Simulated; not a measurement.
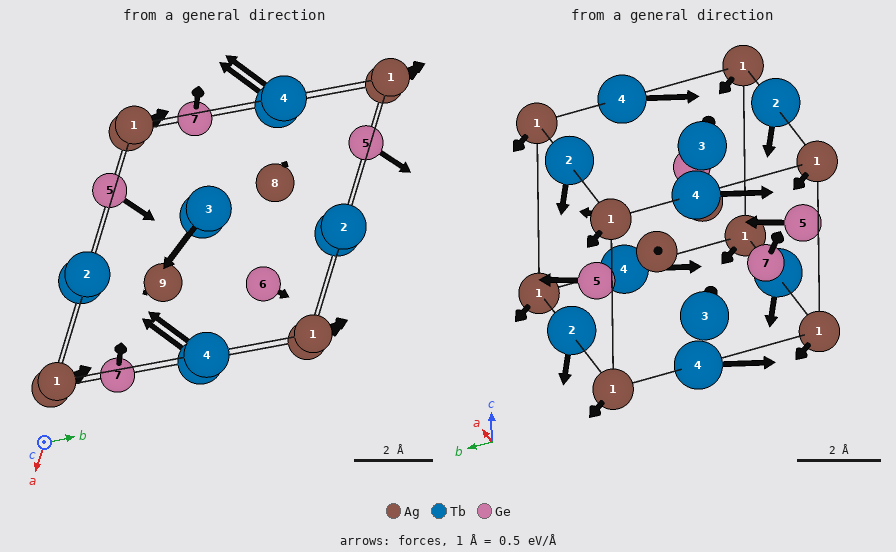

A spheres-only rendering, viewed from two general directions. The parallelepiped is the simulation cell. The arrows are the computed forces on the atoms.

System: TbAgGe. The calculation used DFT, PAW plane waves, PBE, with a kinetic-energy cutoff of 420 eV, a 3×3×4 sampling of the Brillouin zone, Fermi-Dirac smearing of 0.1 eV, no spin polarisation (a spin-restricted run, not always the ground state).

### Would an optimiser stop at this geometry?

No. The atoms still feel forces of up to about 0.71 eV/Å, far above a usual threshold of 0.01 to 0.03 eV/Å.

Where the cell comes from: a known structure type with the cell strained and the atoms shaken on purpose. No relaxation was applied. An electronic-structure calculation with the program was run on it.

Run time: the run behind this (9 atoms in its input) took 2.6 min of wall time on one thread (processor not recorded). The program was a development build.
